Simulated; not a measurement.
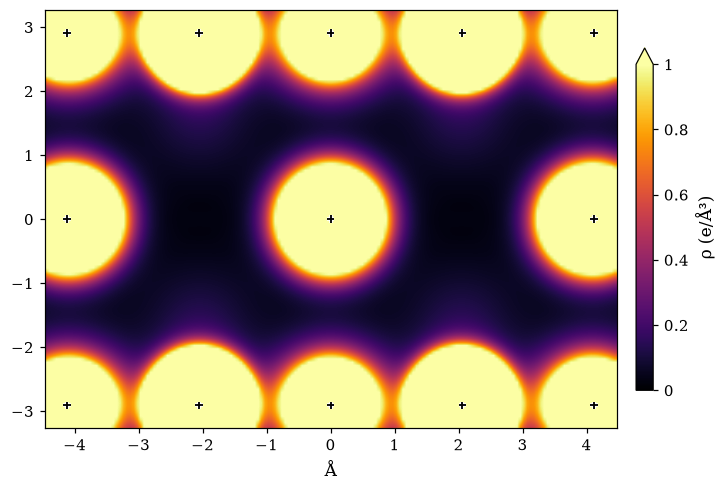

The valence pseudo-density on a plane through atoms (crosses mark nuclei in the plane).

Level of theory: DFT, PBE0, plane waves, PAW.

Candidates:
A. SrHfO3, a = 4.12 Å, b = 4.12 Å, c = 4.12 Å, α = 90.00°, β = 90.00°, γ = 90.00°. Space group Pm-3m; a structure from a database of computed crystals, not necessarily the ambient phase; started from the cubic perovskite B host prototype, which need not be the ambient phase.
B. SrTiO3, a = 3.90 Å, b = 3.90 Å, c = 3.92 Å, α = 90.00°, β = 90.00°, γ = 90.00°. Space group P4mm; a structure from a database of computed crystals, not necessarily the ambient phase; started from the tetragonal perovskite A host prototype, which need not be the ambient phase; computed without spin polarisation.

Which candidate gave the map?

Candidate A: SrHfO3 on the (011) plane of the conventional cell, which holds Sr, Hf and O. Hf–O (2.06 Å): ρ is about 0.81 e/Å³ halfway. Sr–O (2.91 Å): ρ at the midpoint is about 0.11 e/Å³.

Of two timed runs behind this (PBE0 single point; inputs of 5 atoms), the shorter needed 33 s of wall time and the longer 48 s, on one NVIDIA H100 GPU, with 2 threads of AMD EPYC 7R13 (Zen 3). The machines were shared, and the program was a development build.
